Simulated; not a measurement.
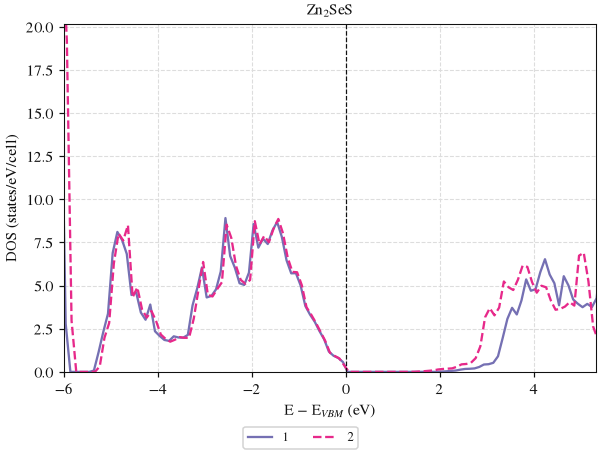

Total densities of states of Zn2SeS, space group P3m1 (No. 156), 8 atoms in the cell, by two methods on the same cell. Each is counted from its own valence-band top.

> Which curve is which? The methods: PBE, r2SCAN.

1 is r2SCAN; 2 is PBE. r2SCAN gives a gap of 1.89 eV and PBE gives a gap of 1.34 eV.

Settings. r2SCAN: DFT r2SCAN, scalar-relativistic, plane waves, PAW, no spin polarisation, 12×12×2 k mesh, 500 eV cutoff, Gaussian smearing of 0.02 eV. PBE: DFT PBE, scalar-relativistic, plane waves, PAW, no spin polarisation, 12×12×2 k mesh, 420 eV cutoff, Gaussian smearing of 0.02 eV.

The structure is an invented one, so it need not be a known or stable phase.

Wall time of the runs with 8 atoms in the input: PBE single point, 1.7 min; r2SCAN single point, 1.8 min. They ran on 4 threads of AMD EPYC 7R43 (Zen 3). This isn't a like-for-like benchmark. The hosts were shared, and the program was a development build.
